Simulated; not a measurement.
System: MgCl2, space group P-1, 3 atoms in the cell, 1T (CdI2) bulk type, shear (xy) strain −0.6%.

```xyz
3
Lattice="3.6223 -0.0105 0.0000 -1.8202 3.1423 0.0000 0.0000 0.0000 5.8291" Properties=species:S:1:pos:R:3 pbc="T T T"
Mg    0.0000    0.0000    0.0000
Cl   -0.0061    2.0913    1.3684
Cl    1.8081    1.0404    4.4608
```

DFT, r2SCAN, plane waves, PAW, no spin polarisation, 12×12×4 k mesh, 500 eV cutoff.

What does the calculation give for the electronic structure?

There is a gap; over the k points computed it is 6.41 eV (direct among those points). The upper group of valence states starts about 3.6 eV under the valence-band top, with a gap beneath it; it holds about 12 electrons a cell. Within the window shown, the tallest peak of the filled states lies 0.6 eV under the valence-band top, at about 6.9 states per eV and cell.

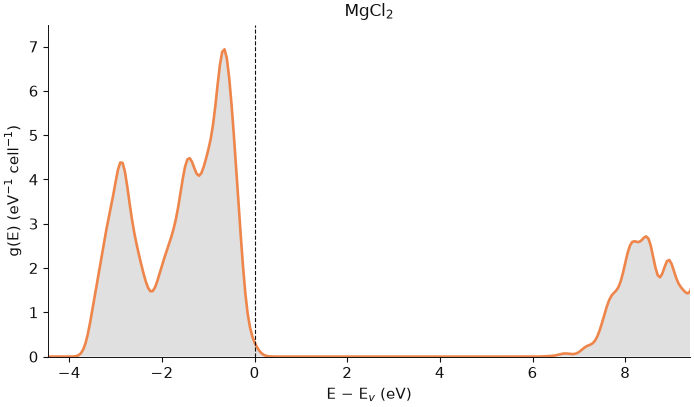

Density of states. Energies are counted from the top of the valence band. The curve is built from the levels of the k mesh with Gaussians 0.3 eV wide, which also blur the band edges.

Time and hardware: the r2SCAN single point behind this (3 atoms in its input) needed 11 s on 4 threads of Arm Neoverse V1. Command: `dft run input.yaml --threads 4 --pin off --max-ram 3686MiB --backend cpu --events-out ev --progress --plain --runs-dir out`. The host was shared with other jobs. The program was a development build.
